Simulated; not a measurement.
**ThPb3: a changed input and its effect**

System: ThPb3 (Pm-3m, 4 atoms in the cell).
Method of run 1: DFT with r2SCAN, PAW plane waves, no spin polarisation.

The structure is a generated one, with these elements put on the sites of a known structure type; it need not be a known phase. Text and figures count atoms from 1; the logs count them from 0 in places.

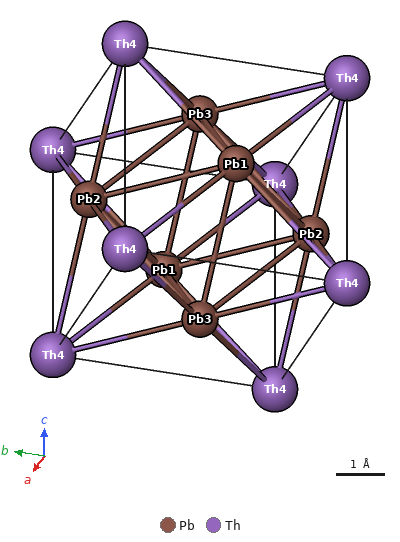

Figure 1. The structure as given in the input (ball-and-stick view of the cell of the calculation, seen at an oblique angle; atoms are numbered from 1 in the order of the input).

The input, run 1:
```yaml
crystal:
  lattice:
    - [4.896755, 0.0, 0.0]
    - [0.0, 4.896755, 0.0]
    - [0.0, 0.0, 4.896755]
  atoms:
    - { symbol: Pb, position: [0.0, 0.5, 0.5] }
    - { symbol: Pb, position: [0.5, 0.0, 0.5] }
    - { symbol: Pb, position: [0.5, 0.5, 0.0] }
    - { symbol: Th, position: [0.0, 0.0, 0.0] }
  symmetry: { tolerance: 0.0003 }
kpoints:
  mp_grid: { grid: [4, 4, 4], shift: [0, 0, 0] }
magnetization:
  spin_polarized: false
scf:
  occupations: { method: fermi_dirac }
hamiltonian:
  pseudopotentials: { kind: paw }
  xc: r2scan
basis:
  ecutwfc: 500
output:
  forces: true
  stress: true
  eigenvalues: true
```

Launched with:
```bash
dft run input.yaml --threads 1 --pin off --max-ram 2560MiB --backend cpu --events-out ev --progress --plain --runs-dir out
```

Hardware: 1 thread of an x86-64 CPU, shared host.

Output, shortened to warnings, some set-up lines, iterations and results (run 1):
```
Basis set: ecut = 500 eV, 2945 PW (Γ), exchange–correlation on 144×144×144 points (64 copies of the dense FFT grid, shifted against one another)
Symmetry: 48 space group operations
k-points: 10 of 64
Initial density: superposition of atomic densities (neutral atoms: chi_scale 0, normalization atom), corrected by the library's trained network
[...]
SCF iter   1: F=—  HF=-49008.442741 eV  |F-HF|=—  |Δ(HF+E_count)|=         —  Δρ=1.18e-2  dr2=4.43e-1  dr2_τ=2.23e-2  ethr=1.77e-3  ⟨swp⟩=5.7  Hψ=1365  notcnv=0
SCF iter   2: F=—  HF=-49008.432090 eV  |F-HF|=—  |Δ(HF+E_count)|=   1.07e-2  Δρ=5.57e-3  dr2=1.11e-1  dr2_τ=3.92e-3  ethr=8.21e-4  ⟨swp⟩=3.0  Hψ=566  notcnv=0
SCF iter   3: F=—  HF=-49008.417206 eV  |F-HF|=—  |Δ(HF+E_count)|=   1.49e-2  Δρ=1.42e-3  dr2=2.76e-3  dr2_τ=1.43e-4  ethr=2.05e-4  ⟨swp⟩=3.9  Hψ=692  notcnv=0
SCF iter   4: F=—  HF=-49008.418619 eV  |F-HF|=—  |Δ(HF+E_count)|=   1.41e-3  Δρ=5.49e-4  dr2=9.94e-4  dr2_τ=3.54e-5  ethr=5.11e-6  ⟨swp⟩=2.0  Hψ=650  notcnv=0
SCF iter   5: F=—  HF=-49008.418905 eV  |F-HF|=—  |Δ(HF+E_count)|=   2.86e-4  Δρ=1.69e-4  dr2=6.17e-5  dr2_τ=8.28e-7  ethr=1.84e-6  ⟨swp⟩=2.0  Hψ=449  notcnv=0
SCF iter   6: F=—  HF=-49008.418977 eV  |F-HF|=—  |Δ(HF+E_count)|=   7.20e-5  Δρ=6.50e-5  dr2=8.25e-6  dr2_τ=8.15e-8  ethr=1.14e-7  ⟨swp⟩=2.1  Hψ=603  notcnv=0
SCF iter   7: F=—  HF=-49008.418984 eV  |F-HF|=—  |Δ(HF+E_count)|=   7.44e-6  Δρ=2.59e-5  dr2=1.64e-6  dr2_τ=1.37e-8  ethr=1.53e-8  ⟨swp⟩=2.0  Hψ=591  notcnv=0
SCF iter   8: F=-49008.418985 eV  HF=-49008.418985 eV  |F-HF|=8.29e-10  |Δ(HF+E_count)|=   1.11e-6  Δρ=7.42e-6  dr2=9.13e-8  dr2_τ=1.00e-9  ethr=1.85e-10  ⟨swp⟩=6.3  Hψ=2033  …
SCF 1 converged in 8 iterations: F = -49008.418985 eV  dr2 = 9.13e-8
SCF converged after 8 iterations
Free energy (F): -49008.418985 eV
Harris-Foulkes:  -49008.418985 eV  (|F-HF|=8.29e-10)
Internal energy: -49008.289655 eV  (E = F + TS)
E sigma→0 (E₀):  -49008.354320 eV
Entropy (-TS):   -0.129331 eV (-32.333 meV/atom)
Fermi energy:    12.988276 eV
--- Per-component energies (eV) ---
  E_band       = -88.272326
  E_kinetic    = 1095.495249
  E_local      = -3304.700508  (includes V_loc(G=0)·N_el)
  E_nonlocal   = 1209.785464
  E_hartree    = 1292.485370
  E_xc         = -994.794667
  E_vxc        = -628.262340  (∫ρ·V_xc dr)
  E_paw        = -43385.296166  (= ΣΔE_a)
  E_vpaw       = -1087.568701  (= ΣTr[D̂ρ^β])
  E_aug_tail   = 0.000058  (compensation charges beyond the density's cutoff)
  E_vtau       = 41.996289  (kinetic-family band-sum trace: ∫τ·v_τ [+ j·A + Jᵃ·Aᵃ] dr)
  E_ewald      = -4924.308761
  E_core_change = 3.044306  (= ΣΔE_core)
  E_smearing   = -0.129331  (= −TS)
  E_closure    = 0.000000  (closes the sum)
  Σ components = -49008.418985   (vs F -49008.418985, Δ=0.00e0)
--- Forces (eV/Å), atoms counted from 1 ---
  atom   1  Pb     0.00000000     0.00000000     0.00000000
  atom   2  Pb     0.00000000    -0.00000000     0.00000000
  atom   3  Pb     0.00000000    -0.00000000     0.00000000
  atom   4  Th    -0.00000000    -0.00000000    -0.00000000
  max |Σ_I F_I| component: 1.34e-28 eV/Å
--- Stress (GPa, compression-positive) ---
        0.262158       0.000000       0.000000
        0.000000       0.262158       0.000000
        0.000000       0.000000       0.262158
  P = ⅓ Tr σ = 0.2622 GPa (2.622 kbar)
```

The input of run 2 differs as follows (lines with − go, lines with + come):
```diff
-  occupations: { method: fermi_dirac }
+  occupations: { method: gaussian, width: 0.025 }
+  write_density: true
+  write_potential: true
+  elf: true
+  volumetric_format: npy
```

Predict how the results change.

The total energy of run 2 is 4.4 meV per atom higher, which measures the change of settings and not a stability. The pressure goes from 0.26 to 0.52 GPa. The number of SCF iterations is the same.

Output, shortened to warnings, some set-up lines, iterations and results (run 2):
```
Basis set: ecut = 500 eV, 2945 PW (Γ), exchange–correlation on 144×144×144 points (64 copies of the dense FFT grid, shifted against one another)
Symmetry: 48 space group operations
k-points: 10 of 64
Initial density: superposition of atomic densities (neutral atoms: chi_scale 0, normalization atom), corrected by the library's trained network
[...]
SCF iter   1: F=—  HF=-49008.366019 eV  |F-HF|=—  |Δ(HF+E_count)|=         —  Δρ=1.24e-2  dr2=5.18e-1  dr2_τ=2.36e-2  ethr=1.77e-3  ⟨swp⟩=6.4  Hψ=1407  notcnv=0  defer=1
SCF iter   2: F=—  HF=-49008.348947 eV  |F-HF|=—  |Δ(HF+E_count)|=   1.71e-2  Δρ=5.94e-3  dr2=1.26e-1  dr2_τ=4.40e-3  ethr=9.59e-4  ⟨swp⟩=3.2  Hψ=551  notcnv=0  defer=15
SCF iter   3: F=—  HF=-49008.335700 eV  |F-HF|=—  |Δ(HF+E_count)|=   1.32e-2  Δρ=1.59e-3  dr2=3.34e-3  dr2_τ=1.63e-4  ethr=2.34e-4  ⟨swp⟩=4.5  Hψ=672  notcnv=0  defer=15
SCF iter   4: F=—  HF=-49008.337500 eV  |F-HF|=—  |Δ(HF+E_count)|=   1.80e-3  Δρ=5.36e-4  dr2=5.18e-4  dr2_τ=4.08e-5  ethr=6.18e-6  ⟨swp⟩=2.8  Hψ=648  notcnv=0  defer=15
SCF iter   5: F=—  HF=-49008.337913 eV  |F-HF|=—  |Δ(HF+E_count)|=   4.13e-4  Δρ=2.25e-4  dr2=8.77e-5  dr2_τ=1.16e-6  ethr=9.60e-7  ⟨swp⟩=2.0  Hψ=556  notcnv=0  defer=15
SCF iter   6: F=—  HF=-49008.338030 eV  |F-HF|=—  |Δ(HF+E_count)|=   1.17e-4  Δρ=3.41e-5  dr2=1.53e-6  dr2_τ=5.25e-8  ethr=1.62e-7  ⟨swp⟩=2.3  Hψ=599  notcnv=0  defer=13
SCF iter   7: F=—  HF=-49008.338032 eV  |F-HF|=—  |Δ(HF+E_count)|=   1.98e-6  Δρ=1.37e-5  dr2=3.61e-7  dr2_τ=6.95e-9  ethr=2.83e-9  ⟨swp⟩=2.0  Hψ=584  notcnv=0  defer=13
SCF iter   8: F=-49008.338033 eV  HF=-49008.338033 eV  |F-HF|=5.08e-9  |Δ(HF+E_count)|=   1.67e-7  Δρ=3.55e-6  dr2=1.85e-8  dr2_τ=2.79e-10  ethr=1.85e-10  ⟨swp⟩=17.0  Hψ=2796 …
SCF 1 converged in 8 iterations: F = -49008.338033 eV  dr2 = 1.85e-8
SCF converged after 8 iterations
Free energy (F): -49008.338033 eV
Harris-Foulkes:  -49008.338033 eV  (|F-HF|=5.08e-9)
Internal energy: -49008.335380 eV  (E = F + TS)
E sigma→0 (E₀):  -49008.336706 eV
Entropy (-TS):   -0.002652 eV (-0.663 meV/atom)
Fermi energy:    12.957205 eV
--- Per-component energies (eV) ---
  E_band       = -87.813272
  E_kinetic    = 1095.699764
  E_local      = -3305.217758  (includes V_loc(G=0)·N_el)
  E_nonlocal   = 1209.560611
  E_hartree    = 1292.940964
  E_xc         = -995.050593
  E_vxc        = -628.586863  (∫ρ·V_xc dr)
  E_paw        = -43385.003972  (= ΣΔE_a)
  E_vpaw       = -1087.164449  (= ΣTr[D̂ρ^β])
  E_aug_tail   = 0.000058  (compensation charges beyond the density's cutoff)
  E_vtau       = 42.007940  (kinetic-family band-sum trace: ∫τ·v_τ [+ j·A + Jᵃ·Aᵃ] dr)
  E_ewald      = -4924.308761
  E_core_change = 3.044306  (= ΣΔE_core)
  E_smearing   = -0.002652  (= −TS)
  E_closure    = -0.000000  (closes the sum)
  Σ components = -49008.338033   (vs F -49008.338033, Δ=0.00e0)
--- Forces (eV/Å), atoms counted from 1 ---
  atom   1  Pb     0.00000000    -0.00000000     0.00000000
  atom   2  Pb     0.00000000    -0.00000000     0.00000000
  atom   3  Pb    -0.00000000    -0.00000000    -0.00000000
  atom   4  Th    -0.00000000     0.00000000    -0.00000000
  max |Σ_I F_I| component: 1.51e-28 eV/Å
--- Stress (GPa, compression-positive) ---
        0.517484      -0.000000       0.000000
       -0.000000       0.517484       0.000000
        0.000000      -0.000000       0.517484
  P = ⅓ Tr σ = 0.5175 GPa (5.175 kbar)
```

The two runs side by side:

| quantity | run 1 | run 2 |
| --- | --- | --- |
| outcome | converged | converged |
| free energy per atom (eV) | −12252.1047 | −12252.0845 |
| energy per atom, smearing taken to zero (eV) | −12252.0886 | −12252.0842 |
| pressure (GPa) | 0.26 | 0.52 |
| largest force (eV/Å) | 0.000 | 0.000 |
| SCF iterations | 8 | 8 |
| irreducible k-points | 10 | 10 |
| plane waves at Γ | 2945 | 2945 |
| wall time (shared host) | 3.8 s | 4.2 s |

For both runs: Spin–orbit coupling is left out, which matters for Pb and Th.
